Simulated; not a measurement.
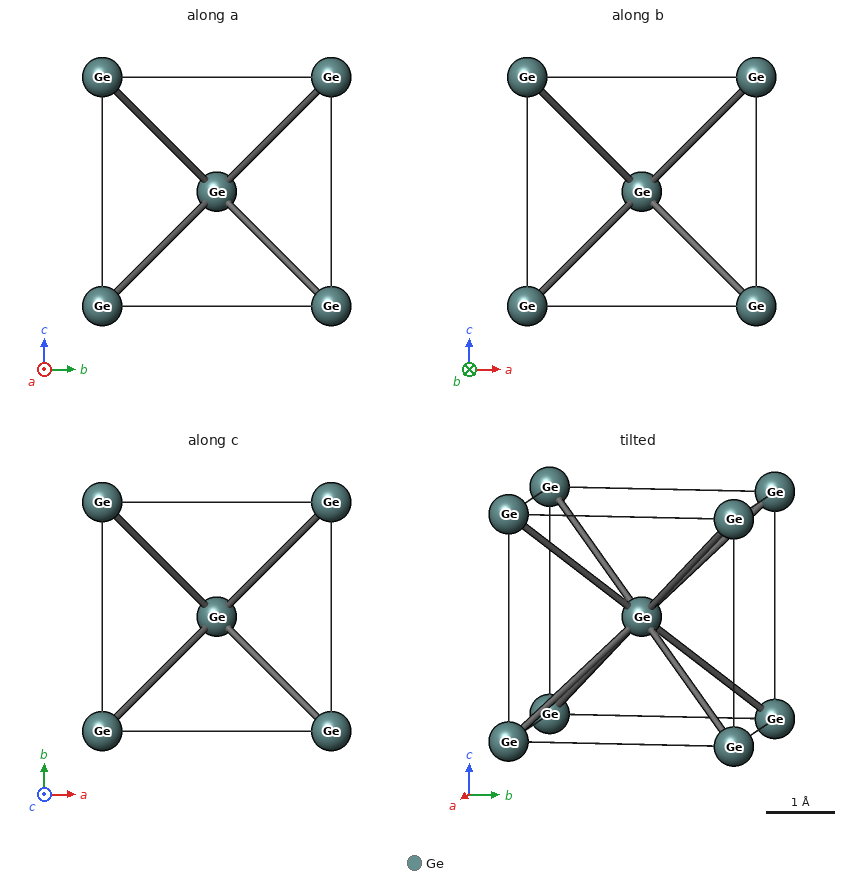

The figure gives a ball-and-stick picture of the atoms, viewed along the a axis, along the b axis, along the c axis and slightly off an axis. One conventional unit cell is framed, with atoms on its boundary repeated.

Lattice parameters: a = 3.3704 Å, b = 3.3704 Å, c = 3.3704 Å, α = 90.000°, β = 90.000°, γ = 90.000°.

Set out the cell and atoms as a CIF with its space group and independent sites.

```cif
data_structure
_symmetry_space_group_name_H-M 'I m -3 m'
_symmetry_Int_Tables_number 229
_cell_length_a 3.3704
_cell_length_b 3.3704
_cell_length_c 3.3704
_cell_angle_alpha 90.000
_cell_angle_beta 90.000
_cell_angle_gamma 90.000
_cell_volume 38.29
loop_
_atom_site_label
_atom_site_type_symbol
_atom_site_symmetry_multiplicity
_atom_site_Wyckoff_symbol
_atom_site_fract_x
_atom_site_fract_y
_atom_site_fract_z
_atom_site_occupancy
Ge1 Ge 2 a 0.0000 0.0000 0.0000 1
```

Starting structure: a structure type filled with this element by a generator (whether the element takes this form wasn't checked). Earlier steps of the study may have refined or changed the cell and positions. The program was used for an electronic-structure calculation on it.

Cost: the run behind this needed 7.9 s on one thread (processor not recorded). The program was a development build.
